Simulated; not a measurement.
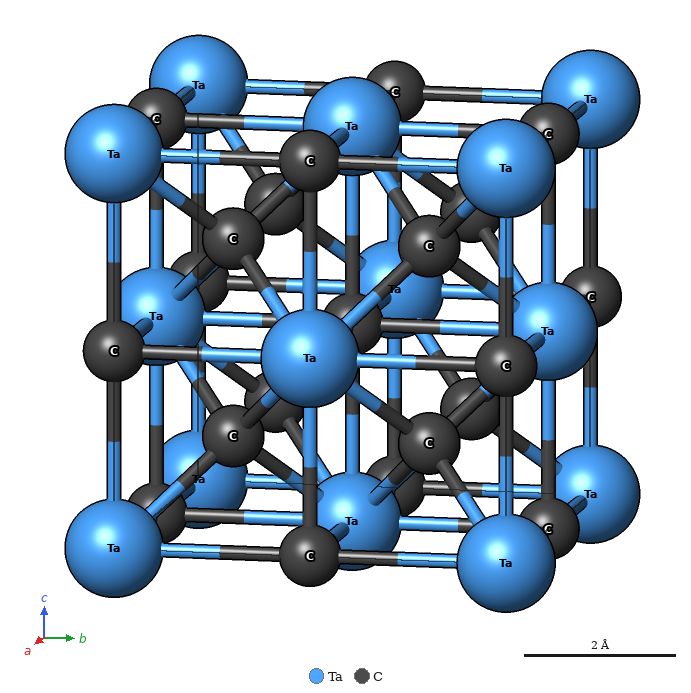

The image is a ball-and-stick drawing of a crystal, viewed slightly off an axis. The wireframe shows the conventional unit cell. Cell: a = 5.32 Å, b = 5.32 Å, c = 5.32 Å, α = 90.00°, β = 90.00°, γ = 90.00°.

The model was built from a structure type filled with these elements by a generator (whether the compound takes this form wasn't checked). Earlier steps of the study may have refined or changed the cell and positions. It went into a calculation with the program.

### What structure is drawn here?

Its composition is TaC₃. Its lattice is face-centred cubic, its space group Fm-3m (No. 225). In terms of structure types, this is D0₃ (BiF₃ or Fe₃Al type). Counting shared atoms by their share gives 4 Ta, 12 C, or 16 atoms. Ta bonds to 14 C at about 2.3 to 2.7 Å. C takes two kinds of site: 8c with four Ta in a tetrahedral arrangement at about 2.3 Å; 4b with six Ta in an octahedral arrangement at about 2.7 Å. The bonds build a three-dimensional framework.

Electronic-structure method: unnamed code, DFT PBE, scalar-relativistic, plane waves, PAW. Parameters: an energy cutoff of 420 eV, k-points about 0.13 Å⁻¹ apart, Gaussian smearing of 0.1 eV, no spin polarisation.

### Classify it as metallic or gapped, with the value.

No gap: in this calculation bands cross the Fermi level.

### How are the electrons shared out in a Bader analysis?

Ta +2.06 e; C -0.87 to -0.32 e.

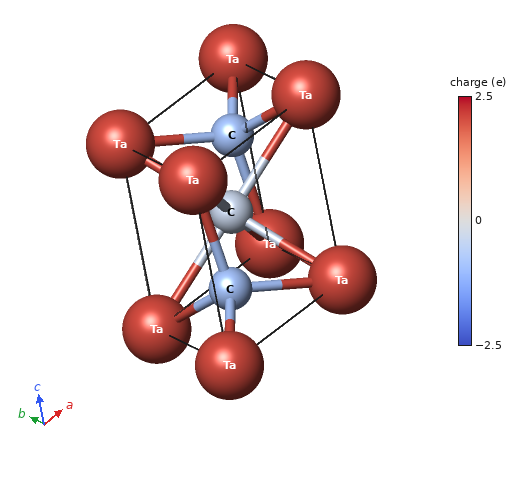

The atoms coloured by those charges. The run's cell of 4 atoms is drawn, so axes and origin can differ from the first picture.

### Is the structure in equilibrium?

Yes. All forces vanish to within 0.01 eV/Å. The pressure is 0.0 GPa, close to zero.

The PBE single point behind this (4 atoms in its input) needed 86 s of wall time on one thread of Intel Xeon Platinum 8259CL (Skylake/Cascade Lake), with a peak memory of 0.47 GiB. Command: `dft run input.yaml --threads 1 --pin off --max-ram 2560MiB --backend cpu --events-out ev --progress --plain --runs-dir out`. The host was shared with other jobs. The program was a development build.
